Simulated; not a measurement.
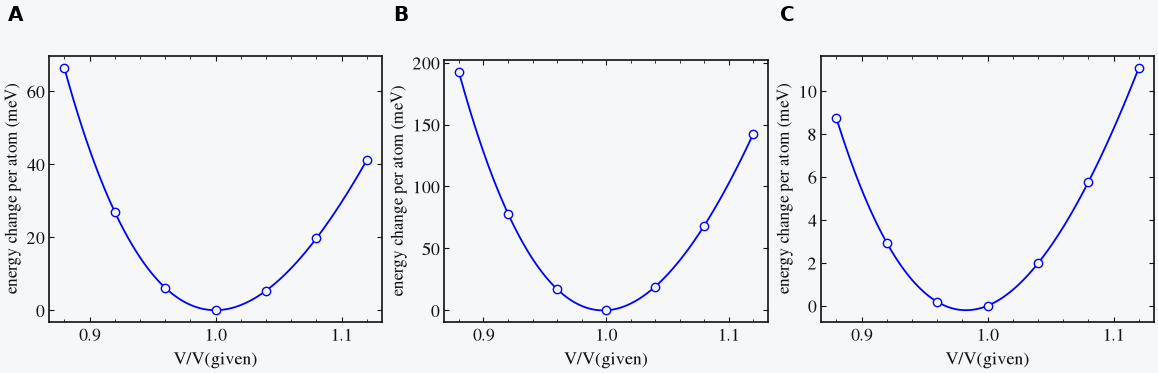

Each panel shows the energy change per atom against V/V(given) for one of these solids: Cs, Im-3m (No. 229), 110.4 Å³/atom; In, C2/m (No. 12), 25.6 Å³/atom; Ta, Im-3m (No. 229), 17.7 Å³/atom.

How it was computed, with an electronic-structure code: plane-wave DFT, scalar-relativistic PAW made under PBE with cores redone for the functional, no dispersion; the given relaxed cell is scaled uniformly, energy at zero smearing counts from the unscaled cell, pressure at the given Fermi-Dirac smearing is positive in compression. Level: PBEsol, no spin polarisation.

> Match the panels to the solids.

A is In (energy change per atom from 0.00 meV to 66.37 meV, V0 25.58 Å³/atom, B0 44.8 GPa); B is Ta (energy change per atom from 0 meV to 192 meV, V0 17.66 Å³/atom, B0 206 GPa); C is Cs (energy change per atom from 0.00 meV to 11.07 meV, V0 108.6 Å³/atom, B0 2.07 GPa).

Run times: 21 timed runs behind this (PBEsol equation of state) took 1.9 to 50 s of wall time each (median 5.4 s), on 1 to 4 threads (processor not recorded). The program was a development build.
